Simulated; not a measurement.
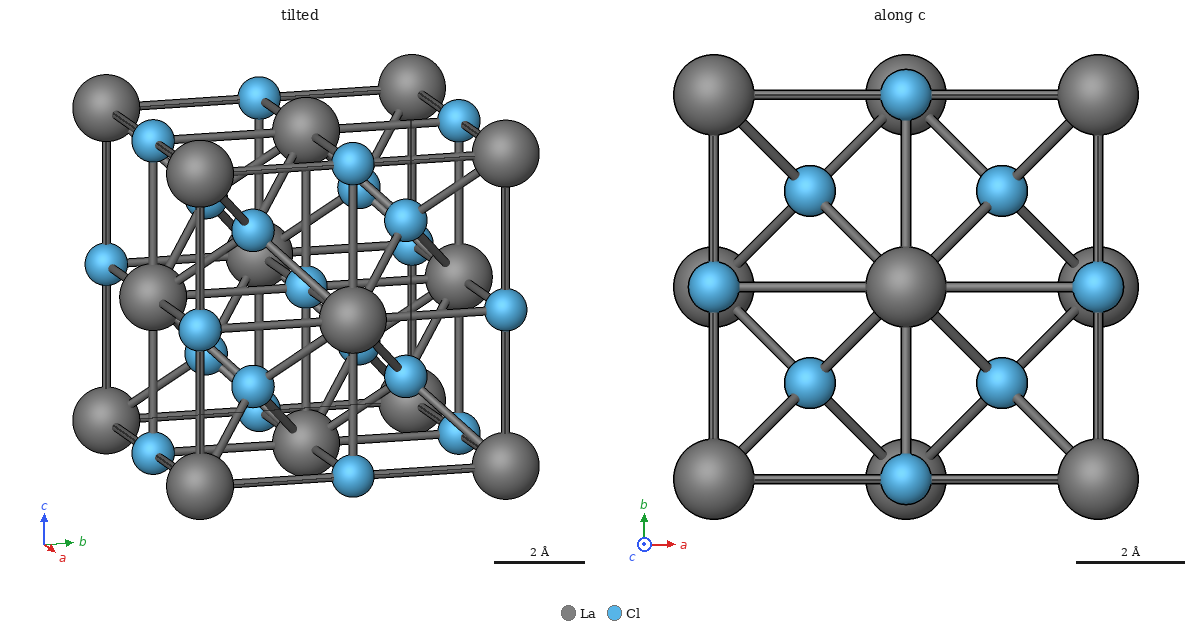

Shown here is a ball-and-stick view of the crystal, taken slightly off an axis and along the c axis. The edges of the conventional unit cell are marked.

LaCl3, D0₃ (BiF₃ or Fe₃Al type), space group Fm-3m (No. 225), a = 7.134 Å, b = 7.134 Å, c = 7.134 Å, α = 90.00°, β = 90.00°, γ = 90.00°. It derives from a structure type filled with these elements by a generator (whether the compound takes this form wasn't checked). Earlier steps of the study, as a rule a relaxation of our own, may have changed the cell and positions, so they can lie some per cent off the listed ones. It was the input of a calculation with the program.

This one geometry was computed with an electronic-structure code (DFT, plane waves, PAW) at six levels of theory: PBEsol, r2SCAN, LDA, PBE, HSE06 and PBE with spin-orbit coupling.

> Which level gives the highest pressure at this volume, and what does that say about its equilibrium volume?

Highest: PBE (0.0 GPa) and PBE with spin-orbit coupling (0.0 GPa), which points to the largest equilibrium volume. Lowest, with the smallest volume: LDA (-5.7 GPa). Levels within 0.5 GPa of each other can't be told apart.

> How does the band gap change with the level of theory?

PBE with spin-orbit coupling: a gap of 2.30 eV on the k-mesh; LDA: a gap of 2.30 eV on the k-mesh; PBE: a gap of 2.35 eV on the k-mesh; PBEsol: a gap of 2.37 eV on the k-mesh; r2SCAN: a gap of 2.82 eV on the k-mesh; HSE06: a gap of 3.79 eV on the k-mesh.

> Collect the results in a table.

| level | cutoff (eV) | k-mesh of the run's cell | gap (eV) | pressure (GPa) |
| --- | --- | --- | --- | --- |
| PBEsol | 420 | 10×10×10 | 2.37 | -3.5 |
| r2SCAN | 500 | 10×10×10 | 2.82 | -0.5 |
| LDA | 420 | 10×10×10 | 2.30 | -5.7 |
| PBE | 420 | 10×10×10 | 2.35 | 0.0 |
| HSE06 | 420 | 4×4×4 | 3.79 | -1.0 |
| PBE with spin-orbit coupling | 420 | 10×10×10 | 2.30 | 0.0 |

Gaps are taken on the k-mesh or band path of each run.

Wall time of the runs with 4 atoms in the input: PBE single point, 2.2 s; PBEsol single point, 2.9 s; LDA single point, 3 s; r2SCAN single point, 6.9 s; HSE06 single point, 18 s; PBE single point with spin-orbit coupling, 31 s. They ran on 2 threads of Arm Neoverse V2. Launch command: `dft run input.yaml --threads 2 --pin off --max-ram 2662MiB --backend cpu --events-out ev --progress --plain --runs-dir out`. The times give a sense of scale, and aren't a controlled comparison. The hosts were shared, and the program was a development build.
